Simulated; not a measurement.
**Nudged elastic band, with input and output: LiB₉N₉ (part 3 of 3)**

LiB₉N₉ (slab, 19 atoms in the cell); DFT PBE, scalar-relativistic, plane waves, PAW, spin-polarised; cutoff 420 eV, 2×2×1 k-mesh, Fermi–Dirac smearing of 0.02 eV, collinear spins. It belongs to a series of runs on one base structure; here: band between the two ends.

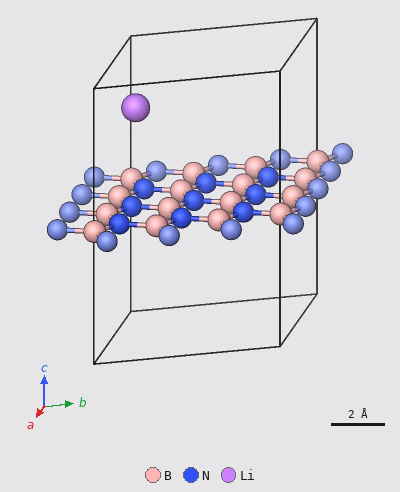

*The structure as given in the input (ball-and-stick view of the cell of the calculation, with the vacuum cut short, seen slightly off an axis; neighbours outside the cell are drawn fainter). An atom can appear more than once, as a periodic image.*

### Output, continued
```
  k-point 1 ↑: bands = ["-48.5570", "-19.7793", "-19.7766", "-18.7999", "-18.7993", "-17.3327", "-17.3317", "-17.3293", "-17.3287", "-17.2395", "-11.5378", "-10.7176", "-10.7169", "-10.7153", "-10.7147", "-8.1871", "-8.1864", "-7.9763", "-7.9753", "-7.9744", "-7.9734", "-7.1931", "-7.1817", "-6.8049", "-6.5902", "-6.5900", "-5.9891", "-5.9865", "-5.8526", "-5.8496", "-4.9056", "-4.9044", "-3.7447", "-3.7424", "-3.7388", "-3.7358", "-3.5782", "0.0247", "1.4524", "1.9643", "2.0805", "2.1301", "2.7803", "2.7833", "2.7916", "2.7922", "3.1081", "3.2686", "3.7430", "3.7992", "4.7027", "4.7996", "5.0082", "5.0144", "5.2114", "5.7252", "5.8900"]
  k-point 2 ↑: bands = ["-48.5570", "-19.7796", "-19.7763", "-18.7997", "-18.7995", "-17.3330", "-17.3310", "-17.3300", "-17.3283", "-17.2395", "-11.5378", "-10.7177", "-10.7165", "-10.7153", "-10.7149", "-8.1868", "-8.1867", "-7.9764", "-7.9760", "-7.9737", "-7.9734", "-7.1935", "-7.1813", "-6.8048", "-6.5902", "-6.5901", "-5.9892", "-5.9864", "-5.8523", "-5.8499", "-4.9058", "-4.9041", "-3.7453", "-3.7411", "-3.7403", "-3.7349", "-3.5782", "0.0249", "1.4487", "1.9773", "2.0855", "2.1167", "2.7817", "2.7835", "2.7901", "2.7902", "3.1081", "3.2691", "3.7421", "3.7991", "4.7040", "4.7986", "5.0107", "5.0144", "5.2144", "5.7196", "5.8898"]
  k-point 3 ↓: bands = ["-48.3333", "-19.7773", "-19.7757", "-18.7983", "-18.7980", "-17.3301", "-17.3298", "-17.3282", "-17.3281", "-17.2380", "-11.5367", "-10.7162", "-10.7158", "-10.7144", "-10.7141", "-8.1860", "-8.1855", "-7.9751", "-7.9742", "-7.9736", "-7.9727", "-7.1897", "-7.1804", "-6.8040", "-6.5892", "-6.5891", "-5.9879", "-5.9855", "-5.8497", "-5.8473", "-4.9045", "-4.9039", "-3.7397", "-3.7387", "-3.7361", "-3.7346", "-3.5751", "1.5753", "2.1127", "2.5109", "2.7746", "2.7810", "2.7897", "2.7932", "3.4076", "3.6680", "3.6910", "3.9102", "4.2625", "4.6986", "4.8880", "4.9101", "5.6700", "5.9837", "6.1308", "6.2551", "6.5603"]
this run last wrote the band of iteration 4 to [file]
--- NEB band (5 images, 4 band iterations, 421 SCF iterations) ---
  forward barrier  = 0.000194 eV
  backward barrier = 0.000194 eV
  lagrangian_above_aufbau_ev (what the smearing adds, to first order; not taken off the barriers): saddle image -0.000000 eV, end points -0.000000 and -0.000000 eV
  climbing image's point = of a kind that is not told: the force calls were inconclusive, a negative curvature could not be distinguished from the path's own, the only one lies far off the path, or fixed occupations may fill a level only in part (lowest curvatures found: -0.00 and -0.00 eV/Å²)
  energies are F+E_penalty+E_count in eV, relative to image 0
  image     s (Å)  Δ vs image 0  max|band force component| (eV/Å)     M (μB)  M_abs (μB)
      0    0.0000      0.000000                                 —    +1.0000      1.0009
      1    0.6279      0.000090                          4.698e-3    +1.0000      1.0007
  *   2    1.2557      0.000194                          5.682e-3    +1.0000      1.0007
      3    1.8833      0.000116                          4.159e-3    +1.0000      1.0007
      4    2.5109      0.000000                                 —    +1.0000      1.0009
  climbing-image geometry (image 2):
  cell:  # Å, volume = 589.2530 Å³
    - [7.53, 0.0, 0.0]
    - [-3.765, 6.521171, 0.0]
    - [0.0, 0.0, 12.0]
  atoms:
    - { symbol: B, position: [0.0008970720015205719, 0.0038946035156971854, 0.07440207839272911] }
    - { symbol: N, position: [0.22313944156587762, 0.11501315719558022, 0.07439069469411369] }
    - { symbol: B, position: [0.0009738177048259355, 0.3372314996412825, 0.0743431441168083] }
    - { symbol: N, position: [0.22316454222305196, 0.44836536905519975, 0.07434307212910292] }
    - { symbol: B, position: [0.000976848840522293, 0.6706238364320148, 0.07435041816865515] }
    - { symbol: N, position: [0.22316758318081362, 0.7816883816224179, 0.07435109799957607] }
    - { symbol: B, position: [0.3342364244673735, 0.0038974028580287734, 0.0743419503797256] }
    - { symbol: N, position: [0.5564930513811818, 0.11500894522080299, 0.07430293030775455] }
    - { symbol: B, position: [0.334226212645774, 0.33721905828746473, 0.07433232130878731] }
    - { symbol: N, position: [0.5564912711700477, 0.44836952345680997, 0.07428581951519872] }
    - { symbol: B, position: [0.33426676827598356, 0.6705768468850203, 0.07434448475004624] }
    - { symbol: N, position: [0.5565045817460058, 0.7816969253608242, 0.07434086700926512] }
    - { symbol: B, position: [0.6676289069369966, 0.0038759637852888774, 0.07432695527811087] }
    - { symbol: N, position: [0.8898304914427773, 0.11502740902253658, 0.07438619463866215] }
    - { symbol: B, position: [0.6676525928490469, 0.33726268963255784, 0.07432992488732906] }
    - { symbol: N, position: [0.8898583023780164, 0.44837105789293413, 0.07431861420709983] }
    - { symbol: B, position: [0.6676335913011272, 0.6706489433914293, 0.07431760540779306] }
    - { symbol: N, position: [0.8898319997729511, 0.7816905966448993, 0.07438756219949627] }
    - { symbol: Li, position: [0.6053057851161063, 0.32156993509921117, 0.41680366460974594] }
```

### The last band as extended XYZ (Å, eV, eV/Å)
```
19
Lattice="7.5300 0.0000 0.0000 -3.7650 6.5212 0.0000 0.0000 0.0000 12.0000" Properties=species:S:1:pos:R:3:forces:R:3 image=0 energy=-5084.94915
B     0.0014    0.0306    0.9026    0.0003  -0.0023  -0.0113
N     1.2564    0.7554    0.9016    0.0014  -0.0012  -0.0016
B    -1.2534    2.2046    0.9013    0.0030  -0.0006   0.0070
N     0.0014    2.9291    0.9021   -0.0002  -0.0021  -0.0026
B    -2.5086    4.3783    0.9018   -0.0022   0.0043   0.0005
N    -1.2535    5.1027    0.9016   -0.0022   0.0051   0.0005
B     2.5109    0.0305    0.9004   -0.0083  -0.0058   0.0057
N     3.7664    0.7554    0.9004    0.0000   0.0015  -0.0064
B     1.2563    2.2046    0.9011   -0.0027  -0.0008   0.0089
N     2.5114    2.9292    0.9015    0.0040  -0.0032  -0.0075
B     0.0014    4.3781    0.9024    0.0000  -0.0014  -0.0077
N     1.2564    5.1027    0.9016    0.0018   0.0052   0.0003
B     5.0219    0.0305    0.9003    0.0079  -0.0060   0.0077
N     6.2764    0.7554    0.9016   -0.0013  -0.0010  -0.0016
B     3.7664    2.2052    0.8999   -0.0005   0.0069   0.0127
N     5.0215    2.9291    0.9016   -0.0035  -0.0030  -0.0074
B     2.5115    4.3783    0.9019    0.0023   0.0038  -0.0010
N     3.7664    5.1028    0.9018    0.0002   0.0006   0.0040
Li    3.8115    0.9155    4.8346    0.0000   0.0000   0.0000
19
Lattice="7.5300 0.0000 0.0000 -3.7650 6.5212 0.0000 0.0000 0.0000 12.0000" Properties=species:S:1:pos:R:3:forces:R:3 image=1 energy=-5084.94906
B    -0.0059    0.0273    0.8951    0.0039   0.0027   0.0006
N     1.2492    0.7520    0.8950    0.0014   0.0008   0.0000
B    -1.2605    2.2012    0.8947   -0.0017  -0.0003   0.0002
N    -0.0057    2.9258    0.8947    0.0018  -0.0020  -0.0004
B    -2.5157    4.3752    0.8945   -0.0001  -0.0040   0.0005
N    -1.2607    5.0995    0.8944   -0.0009   0.0047  -0.0004
B     2.5039    0.0273    0.8941    0.0003  -0.0039   0.0001
N     3.7593    0.7520    0.8936    0.0007   0.0020   0.0018
B     1.2491    2.2012    0.8947   -0.0031   0.0011   0.0000
N     2.5042    2.9259    0.8943    0.0024  -0.0014   0.0000
B    -0.0057    4.3749    0.8945    0.0024   0.0010   0.0002
N     1.2493    5.0995    0.8945   -0.0027   0.0001  -0.0009
B     5.0147    0.0272    0.8941   -0.0007   0.0020   0.0004
N     6.2693    0.7521    0.8950   -0.0018  -0.0012  -0.0005
B     3.7594    2.2016    0.8942   -0.0025  -0.0004   0.0011
N     5.0144    2.9259    0.8943    0.0002   0.0004  -0.0001
B     2.5043    4.3752    0.8945    0.0028  -0.0022   0.0009
N     3.7593    5.0995    0.8949   -0.0024   0.0006  -0.0011
Li    3.6262    1.5182    4.9590   -0.0001   0.0001  -0.0024
19
Lattice="7.5300 0.0000 0.0000 -3.7650 6.5212 0.0000 0.0000 0.0000 12.0000" Properties=species:S:1:pos:R:3:forces:R:3 image=2 energy=-5084.94896
B    -0.0079    0.0254    0.8928    0.0057   0.0030   0.0005
N     1.2472    0.7500    0.8927    0.0021   0.0011   0.0002
B    -1.2623    2.1991    0.8921   -0.0043   0.0012   0.0010
N    -0.0077    2.9239    0.8921    0.0046  -0.0038  -0.0005
B    -2.5175    4.3733    0.8922   -0.0015  -0.0031   0.0003
N    -1.2626    5.0975    0.8922   -0.0011   0.0048  -0.0005
B     2.5021    0.0254    0.8921   -0.0003  -0.0046   0.0002
N     3.7574    0.7500    0.8916    0.0006   0.0030   0.0007
B     1.2471    2.1991    0.8920   -0.0045   0.0024  -0.0003
N     2.5023    2.9239    0.8914    0.0030  -0.0004   0.0014
B    -0.0077    4.3729    0.8921    0.0028   0.0020   0.0000
N     1.2474    5.0976    0.8921   -0.0022  -0.0020  -0.0012
B     5.0127    0.0253    0.8919   -0.0016   0.0047   0.0013
N     6.2673    0.7501    0.8926   -0.0013  -0.0022  -0.0012
B     3.7576    2.1993    0.8920   -0.0022  -0.0017   0.0009
N     5.0125    2.9239    0.8918    0.0001  -0.0001  -0.0001
B     2.5023    4.3734    0.8918    0.0025  -0.0037   0.0011
N     3.7574    5.0975    0.8927   -0.0023  -0.0005  -0.0009
Li    3.3472    2.0970    5.0016   -0.0001  -0.0001  -0.0031
19
Lattice="7.5300 0.0000 0.0000 -3.7650 6.5212 0.0000 0.0000 0.0000 12.0000" Properties=species:S:1:pos:R:3:forces:R:3 image=3 energy=-5084.94904
B    -0.0052    0.0262    0.8951    0.0042   0.0015   0.0002
N     1.2499    0.7507    0.8949    0.0013   0.0011  -0.0001
B    -1.2598    2.1997    0.8945   -0.0037   0.0028   0.0012
N    -0.0050    2.9246    0.8944    0.0039  -0.0034  -0.0003
B    -2.5148    4.3739    0.8947   -0.0011  -0.0008  -0.0001
N    -1.2600    5.0983    0.8948   -0.0008   0.0018  -0.0004
B     2.5049    0.0261    0.8947   -0.0006  -0.0026   0.0006
N     3.7601    0.7507    0.8945   -0.0005   0.0033  -0.0005
B     1.2495    2.1996    0.8940   -0.0026   0.0024   0.0001
N     2.5049    2.9246    0.8936    0.0023  -0.0003   0.0021
B    -0.0051    4.3737    0.8946    0.0016   0.0017  -0.0003
N     1.2500    5.0983    0.8945   -0.0007  -0.0030  -0.0006
B     5.0152    0.0261    0.8946    0.0000   0.0033   0.0009
N     6.2700    0.7508    0.8949   -0.0008  -0.0025  -0.0012
B     3.7605    2.1998    0.8942   -0.0020  -0.0024   0.0009
N     5.0151    2.9245    0.8944    0.0002  -0.0001  -0.0003
B     2.5049    4.3742    0.8940    0.0008  -0.0012   0.0005
N     3.7600    5.0983    0.8949   -0.0018  -0.0015  -0.0001
Li    2.9858    2.6279    4.9588    0.0001  -0.0001  -0.0025
19
Lattice="7.5300 0.0000 0.0000 -3.7650 6.5212 0.0000 0.0000 0.0000 12.0000" Properties=species:S:1:pos:R:3:forces:R:3 image=4 energy=-5084.94915
B     0.0014    0.0309    0.9018   -0.0022   0.0043   0.0005
N     1.2565    0.7553    0.9016   -0.0022   0.0052   0.0005
B    -1.2536    2.2044    0.9026    0.0003  -0.0023  -0.0113
N     0.0014    2.9291    0.9016    0.0014  -0.0012  -0.0016
B    -2.5084    4.3783    0.9013    0.0030  -0.0006   0.0070
N    -1.2536    5.1028    0.9021   -0.0002  -0.0021  -0.0026
B     2.5114    0.0306    0.9024    0.0000  -0.0014  -0.0077
N     3.7664    0.7553    0.9016    0.0018   0.0052   0.0003
B     1.2559    2.2042    0.9004   -0.0083  -0.0058   0.0057
N     2.5114    2.9291    0.9004    0.0000   0.0015  -0.0064
B     0.0013    4.3783    0.9011   -0.0027  -0.0008   0.0089
N     1.2564    5.1029    0.9015    0.0040  -0.0033  -0.0075
B     5.0215    0.0309    0.9019    0.0023   0.0038  -0.0010
N     6.2764    0.7553    0.9018    0.0002   0.0006   0.0040
B     3.7669    2.2042    0.9003    0.0079  -0.0060   0.0077
N     5.0214    2.9291    0.9016   -0.0014  -0.0010  -0.0016
B     2.5114    4.3789    0.8999   -0.0005   0.0069   0.0127
N     3.7665    5.1029    0.9016   -0.0036  -0.0030  -0.0074
Li    2.5565    3.0893    4.8346    0.0000   0.0000   0.0000
```

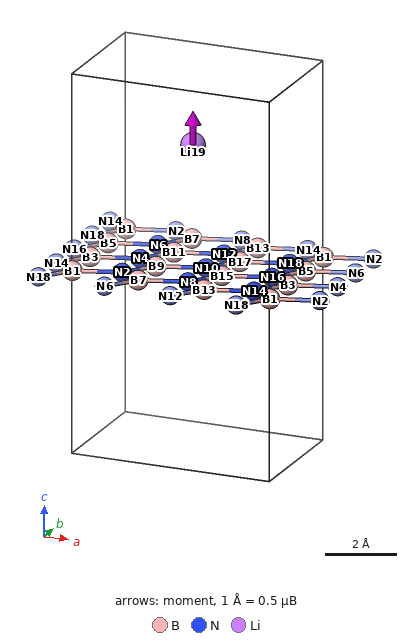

*Magnetic moments of the sites as pink arrows (ball-and-stick view of the cell of the calculation, with the vacuum cut short, seen slightly off an axis; neighbours outside the cell are drawn fainter; atoms are numbered from 1 in the order of the input); small moments hardly show. The run is collinear, so the axis drawn is arbitrary.*

Site moments: Li19 (0.50 μB). They are counted near the atoms and needn't add up to the moment of the cell.

The run was set up as follows.

### Input file
```yaml
crystal:
  lattice:
    - [7.53, 0.0, 0.0]
    - [-3.765, 6.521171, 0.0]
    - [0.0, 0.0, 12.0]
  atoms:
    - { symbol: B, position: [0.00254061, 0.00469736, 0.07521809] }
    - { symbol: "N", position: [0.22477314, 0.11583328, 0.07512969] }
    - { symbol: B, position: [0.00257502, 0.33806812, 0.07510796] }
    - { symbol: "N", position: [0.2247749, 0.44916888, 0.07517249] }
    - { symbol: B, position: [0.00254646, 0.67139877, 0.07514754] }
    - { symbol: "N", position: [0.22477112, 0.78248566, 0.07513685] }
    - { symbol: B, position: [0.33579194, 0.00467032, 0.07503052] }
    - { symbol: "N", position: [0.55810557, 0.11583066, 0.07503315] }
    - { symbol: B, position: [0.33587372, 0.33806699, 0.07509507] }
    - { symbol: "N", position: [0.55810324, 0.449176, 0.07512602] }
    - { symbol: B, position: [0.33587308, 0.67136656, 0.07520178] }
    - { symbol: "N", position: [0.55809598, 0.78248539, 0.07513591] }
    - { symbol: B, position: [0.66925838, 0.00467005, 0.07502106] }
    - { symbol: "N", position: [0.8914411, 0.1158331, 0.07513143] }
    - { symbol: B, position: [0.66926649, 0.3381538, 0.07499487] }
    - { symbol: "N", position: [0.89145194, 0.44917493, 0.07512991] }
    - { symbol: B, position: [0.66923329, 0.67139809, 0.07515503] }
    - { symbol: "N", position: [0.89143732, 0.78249404, 0.07514952] }
    - { symbol: Li, position: [0.57636589, 0.14039332, 0.40288251], spin: 0.45 }
magnetization:
  spin_polarized: true
basis:
  ecutwfc: 420.0
kpoints:
  mp_grid: { grid: [2, 2, 1] }
hamiltonian:
  xc: pbe
scf:
  occupations: { method: fermi_dirac, width: 0.02 }
  lower_state_search: "off"
neb:
  images: 3
  f_tol: 0.03
  initial_path: idpp
  max_iterations: 70
  final_atoms:
    - { symbol: B, position: [0.00254647, 0.00473212, 0.07514754] }
    - { symbol: "N", position: [0.22477113, 0.11581901, 0.07513685] }
    - { symbol: B, position: [0.00254062, 0.33803071, 0.07521809] }
    - { symbol: "N", position: [0.22477315, 0.44916663, 0.07512969] }
    - { symbol: B, position: [0.00257503, 0.67140147, 0.07510796] }
    - { symbol: "N", position: [0.22477491, 0.78250223, 0.07517249] }
    - { symbol: B, position: [0.33587309, 0.00469991, 0.07520178] }
    - { symbol: "N", position: [0.55809599, 0.11581874, 0.07513591] }
    - { symbol: B, position: [0.33579195, 0.33800367, 0.07503052] }
    - { symbol: "N", position: [0.55810558, 0.44916401, 0.07503315] }
    - { symbol: B, position: [0.33587373, 0.67140034, 0.07509507] }
    - { symbol: "N", position: [0.55810325, 0.78250935, 0.07512602] }
    - { symbol: B, position: [0.6692333, 0.00473144, 0.07515503] }
    - { symbol: "N", position: [0.89143733, 0.11582739, 0.07514952] }
    - { symbol: B, position: [0.66925839, 0.3380034, 0.07502106] }
    - { symbol: "N", position: [0.89144111, 0.44916645, 0.07513143] }
    - { symbol: B, position: [0.6692665, 0.67148715, 0.07499487] }
    - { symbol: "N", position: [0.89145195, 0.78250828, 0.07512991] }
    - { symbol: Li, position: [0.5763659, 0.47372667, 0.40288251] }
  order_check: true
```

Launched with:
```bash
dft run input.yaml --threads 2 --pin off --max-ram 5120MiB --backend cpu --events-out ev --progress --plain --runs-dir out
```

### Summary

| quantity | value |
| --- | --- |
| outcome | converged |
| barrier, forward | 0.000 eV |
| barrier, backward | 0.000 eV |
| electrons treated | 75 |
| hardware | 2 threads of AMD EPYC (Zen 3), 16 GiB of memory available, shared host |
| wall time | 9 min (CPU time 16 min) |
| peak memory | 1.9 GiB |
